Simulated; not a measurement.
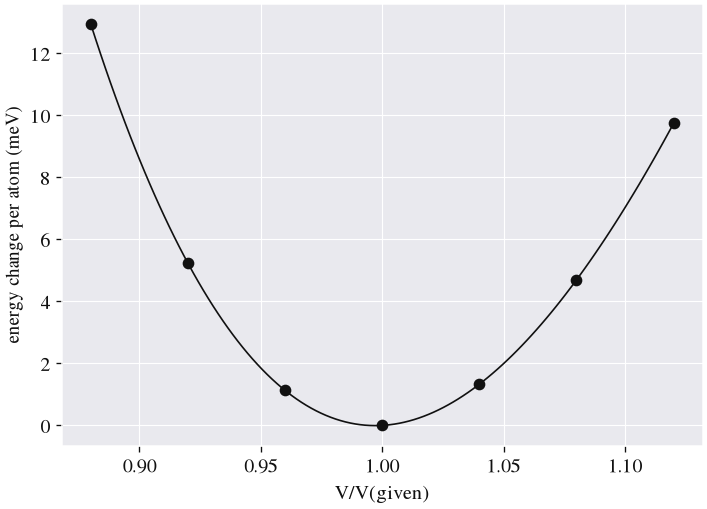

The plot gives the computed energy change per atom against V/V(given).

Calculation: plane-wave DFT, scalar-relativistic PAW made under PBE with cores redone for the functional, no dispersion; the given relaxed cell is scaled uniformly, energy at zero smearing counts from the unscaled cell, pressure at the given Fermi-Dirac smearing is positive in compression. Level: revPBE, no spin polarisation.

### For which of these solids was it computed?
A. K, Fm-3m (No. 225), 80.1 Å³/atom
B. Mg, Pm-3m (No. 221), 28.3 Å³/atom
C. Ge, Pm-3m (No. 221), 20.3 Å³/atom

A, K: energy change per atom from 0.00 meV to 12.94 meV, V0 79.87 Å³/atom, B0 3.1 GPa. The others give: Mg, energy change per atom from 0.00 meV to 34.81 meV, V0 28.37 Å³/atom, B0 21.6 GPa; Ge, energy change per atom from 0.00 meV to 71.98 meV, V0 20.3 Å³/atom, B0 64.3 GPa.

Cost: 21 timed runs behind this (revPBE equation of state) took 0.58 to 2.8 s of wall time each (median 0.79 s), on 2 threads of Arm Neoverse V2 (where recorded). Some hosts were shared, so the times are rough. The program was a development build.
